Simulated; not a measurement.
# What a change does: single-point calculation on Y

System: Y (Cmcm, 2 atoms in the cell).
Method of run A: DFT with PBE, PAW plane waves, no spin polarisation.

The structure is a generated one, with these elements put on the sites of a known structure type; it need not be a known phase. Text and figures count atoms from 1; the logs count them from 0 in places.

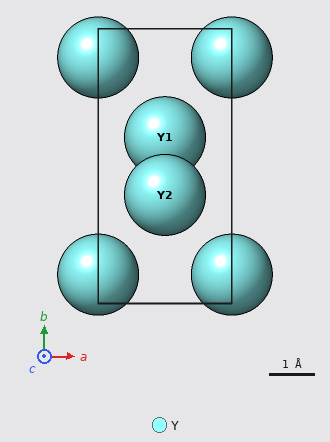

Fig. 1: The structure (spheres-only view of the cell 2 times as large as that of the calculation, set on its symmetry axes, along the c axis; atoms are numbered from 1 in the order of the input).

## Input file, run A
```yaml
crystal:
  lattice:
    - [2.999547, 0.0, 0.0]
    - [1.499774, -3.08351, 0.0]
    - [0.0, 0.0, -5.200405]
  atoms:
    - { symbol: "Y", position: [0.105, 0.79, 0.75] }
    - { symbol: "Y", position: [0.895, 0.21, 0.25] }
  symmetry: { tolerance: 0.0003 }
kpoints:
  mp_grid: { grid: [7, 7, 4], shift: [0, 0, 0] }
magnetization:
  spin_polarized: false
scf:
  occupations: { method: fermi_dirac }
hamiltonian:
  pseudopotentials: { kind: paw }
  xc: pbe
basis:
  ecutwfc: 420
output:
  forces: true
  stress: true
  eigenvalues: true
```

Command:
```bash
dft run input.yaml --threads 1 --pin off --max-ram 2560MiB --backend cpu --events-out ev --progress --plain --runs-dir out
```

Hardware: 1 thread of an x86-64 CPU, shared host.

## Output, shortened to warnings, some set-up lines, iterations and results (run A)
```
Basis set: ecut = 420 eV, 943 PW (Γ), exchange–correlation on 48×48×72 points (8 copies of the dense FFT grid, shifted against one another)
Symmetry: 8 space group operations
k-points: 48 of 196
Initial density: superposition of atomic densities (neutral atoms: chi_scale 0, normalization atom), corrected by the library's trained network
[...]
SCF iter   1: F=—  HF=-7696.267625 eV  |F-HF|=—  |Δ(HF+E_count)|=         —  Δρ=4.20e-3  dr2=7.83e-3  ethr=1.77e-3  ⟨swp⟩=5.0  Hψ=3189  notcnv=0
SCF iter   2: F=—  HF=-7696.267082 eV  |F-HF|=—  |Δ(HF+E_count)|=   5.43e-4  Δρ=2.66e-3  dr2=3.50e-3  ethr=3.56e-5  ⟨swp⟩=2.4  Hψ=1403  notcnv=0
SCF iter   3: F=—  HF=-7696.266732 eV  |F-HF|=—  |Δ(HF+E_count)|=   3.49e-4  Δρ=4.45e-4  dr2=6.13e-5  ethr=1.59e-5  ⟨swp⟩=2.7  Hψ=1128  notcnv=0
SCF iter   4: F=—  HF=-7696.266720 eV  |F-HF|=—  |Δ(HF+E_count)|=   1.27e-5  Δρ=1.76e-4  dr2=8.72e-6  ethr=2.79e-7  ⟨swp⟩=1.2  Hψ=799  notcnv=0
SCF iter   5: F=—  HF=-7696.266719 eV  |F-HF|=—  |Δ(HF+E_count)|=   4.78e-7  Δρ=1.91e-5  dr2=1.09e-7  ethr=3.97e-8  ⟨swp⟩=2.8  Hψ=1270  notcnv=0
SCF iter   6: F=-7696.266719 eV  HF=-7696.266719 eV  |F-HF|=2.47e-9  |Δ(HF+E_count)|=   3.98e-8  Δρ=4.34e-6  dr2=6.91e-9  ethr=4.55e-10  ⟨swp⟩=4.8  Hψ=2658  notcnv=0
SCF 1 converged in 6 iterations: F = -7696.266719 eV  dr2 = 6.91e-9
SCF converged after 6 iterations
Free energy (F): -7696.266719 eV
Harris-Foulkes:  -7696.266719 eV  (|F-HF|=2.47e-9)
Internal energy: -7696.188269 eV  (E = F + TS)
E sigma→0 (E₀):  -7696.227494 eV
Entropy (-TS):   -0.078450 eV (-39.225 meV/atom)
Fermi energy:    13.258222 eV
--- Per-component energies (eV) ---
  E_band       = -147.751648
  E_kinetic    = 622.947327
  E_local      = -1004.217881  (includes V_loc(G=0)·N_el)
  E_nonlocal   = 102.391241
  E_hartree    = 321.434916
  E_xc         = -350.994281
  E_vxc        = -404.118066  (∫ρ·V_xc dr)
  E_paw        = -5651.601773  (= ΣΔE_a)
  E_vpaw       = -107.622141  (= ΣTr[D̂ρ^β])
  E_aug_tail   = 0.000006  (compensation charges beyond the density's cutoff)
  E_ewald      = -1736.147823
  E_smearing   = -0.078450  (= −TS)
  E_closure    = 0.000000  (closes the sum)
  Σ components = -7696.266719   (vs F -7696.266719, Δ=0.00e0)
--- Forces (eV/Å), atoms counted from 1 ---
  atom   1  Y     -0.00000005     0.65017066    -0.00000000
  atom   2  Y      0.00000005    -0.65017066     0.00000000
  max |Σ_I F_I| component: 1.11e-16 eV/Å
--- Stress (GPa, compression-positive) ---
       20.713488       0.000001       0.000000
        0.000001      12.578964      -0.000000
        0.000000      -0.000000      19.152746
  P = ⅓ Tr σ = 17.4817 GPa (174.817 kbar)
```

The input of run B differs as follows (lines with − go, lines with + come):
```diff
-  occupations: { method: fermi_dirac }
+  occupations: { method: methfessel_paxton, width: 0.01 }
+  xc_grid: 4
```

What does this change do to the results?

The energy of run B (smearing taken to zero) is 1.8 meV per atom lower, the joint effect of these numerical settings. The pressure goes from 17.48 to 17.30 GPa. The largest force goes from 0.650 to 0.671 eV/Å. The SCF takes 5 iterations against 6.

## Output, shortened to warnings, some set-up lines, iterations and results (run B)
```
Basis set: ecut = 420 eV, 943 PW (Γ), exchange–correlation on 96×96×144 points (64 copies of the dense FFT grid, shifted against one another)
Symmetry: 8 space group operations
k-points: 48 of 196
Initial density: superposition of atomic densities (neutral atoms: chi_scale 0, normalization atom), corrected by the library's trained network
[...]
SCF iter   1: F=—  HF=-7696.232508 eV  |F-HF|=—  |Δ(HF+E_count)|=         —  Δρ=4.36e-3  dr2=9.02e-3  ethr=1.77e-3  ⟨swp⟩=5.8  Hψ=3303  notcnv=0
SCF iter   2: F=—  HF=-7696.231123 eV  |F-HF|=—  |Δ(HF+E_count)|=   1.39e-3  S|Δr|=    0.00e0  Δρ=1.90e-3  dr2=1.37e-3  ethr=4.10e-5  ⟨swp⟩=2.8  Hψ=1647  notcnv=0  defer=16
SCF iter   3: F=—  HF=-7696.231136 eV  |F-HF|=—  |Δ(HF+E_count)|=   1.37e-5  S|Δr|=    0.00e0  Δρ=3.55e-4  dr2=3.46e-5  ethr=6.24e-6  ⟨swp⟩=2.7  Hψ=1191  notcnv=0  defer=16
SCF iter   4: F=—  HF=-7696.231142 eV  |F-HF|=—  |Δ(HF+E_count)|=   6.15e-6  S|Δr|=    0.00e0  Δρ=7.41e-5  dr2=1.19e-6  ethr=1.57e-7  ⟨swp⟩=2.3  Hψ=1161  notcnv=0  defer=16
SCF iter   5: F=-7696.231143 eV  HF=-7696.231143 eV  |F-HF|=1.29e-8  |Δ(HF+E_count)|=   5.04e-7  S|Δr|=    0.00e0  Δρ=1.36e-5  dr2=3.39e-8  ethr=4.55e-10  ⟨swp⟩=6.0  Hψ=3338  …
SCF 1 converged in 5 iterations: F = -7696.231143 eV  dr2 = 3.39e-8
SCF converged after 5 iterations
Stability not checked: this state was not tested for a lower state beside it, because cold or Methfessel-Paxton smearing, or corrected tetrahedra, fill the levels in a way that the test cannot read (fill_not_monotonic; see scf.lower_state_search)
Free energy (F): -7696.231143 eV
Harris-Foulkes:  -7696.231143 eV  (|F-HF|=1.29e-8)
Internal energy: -7696.231101 eV  (E = F + TS)
E sigma→0 (E₀):  -7696.231132 eV
Entropy (-TS):   -0.000042 eV (-0.021 meV/atom)
Fermi energy:    13.194438 eV
--- Per-component energies (eV) ---
  E_band       = -147.911745
  E_kinetic    = 622.824092
  E_local      = -1004.021690  (includes V_loc(G=0)·N_el)
  E_nonlocal   = 102.382276
  E_hartree    = 321.313524
  E_xc         = -350.986967
  E_vxc        = -404.106975  (∫ρ·V_xc dr)
  E_paw        = -5651.594518  (= ΣΔE_a)
  E_vpaw       = -107.614576  (= ΣTr[D̂ρ^β])
  E_aug_tail   = 0.000006  (compensation charges beyond the density's cutoff)
  E_ewald      = -1736.147823
  E_smearing   = -0.000042  (= −TS)
  E_closure    = 0.000000  (closes the sum)
  Σ components = -7696.231143   (vs F -7696.231143, Δ=0.00e0)
--- Forces (eV/Å), atoms counted from 1 ---
  atom   1  Y     -0.00000005     0.67121282    -0.00000000
  atom   2  Y      0.00000005    -0.67121282     0.00000000
  max |Σ_I F_I| component: 2.22e-16 eV/Å
--- Stress (GPa, compression-positive) ---
       20.678276       0.000001       0.000000
        0.000001      12.294918      -0.000000
        0.000000      -0.000000      18.931597
  P = ⅓ Tr σ = 17.3016 GPa (173.016 kbar)
```

## The two runs side by side

| quantity | run A | run B |
| --- | --- | --- |
| outcome | converged | converged |
| free energy per atom (eV) | −3848.1334 | −3848.1156 |
| energy per atom, smearing taken to zero (eV) | −3848.1137 | −3848.1156 |
| pressure (GPa) | 17.48 | 17.30 |
| largest force (eV/Å) | 0.650 | 0.671 |
| SCF iterations | 6 | 5 |
| irreducible k-points | 48 | 48 |
| plane waves at Γ | 943 | 943 |
| wall time (shared host) | 1.1 s | 1.2 s |

For run A: The cell is under a pressure of 17.5 GPa at this level, so it is not at its volume of zero pressure. For run B: The cell is under a pressure of 17.3 GPa at this level, so it is not at its volume of zero pressure.
